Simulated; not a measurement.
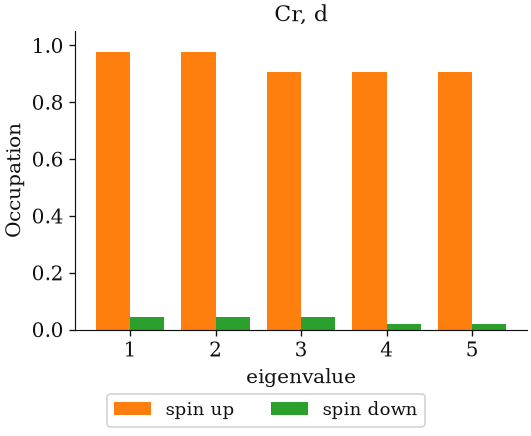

Eigenvalues of the local occupation matrix of the d shell (Löwdin-orthogonalised atomic projectors).

Calculation on CrSe, space group F-43m, 2 atoms in the cell, a structure borrowed from another compound.

Level of theory: DFT with PBE, PAW plane waves, Ueff = 6.46 eV on Cr d, spin-polarised, 7×7×7 k mesh, 420 eV cutoff, Fermi-Dirac smearing of 0.013 eV.

Question: How many states of the shell are filled, counting eigenvalues over 0.6?

Answer: Counting eigenvalues over 0.6 as filled, Cr has 5 filled d states (d⁵), 5 up and 0 down, high spin; the eigenvalues sum to 4.8. The small eigenvalues come from mixing with neighbours' orbitals.

The structure was built from a prototype or by substitution, so it need not be a known phase.

The run behind this (2 atoms in its input) needed 14 s of wall time on one thread (processor not recorded). The program was a development build.
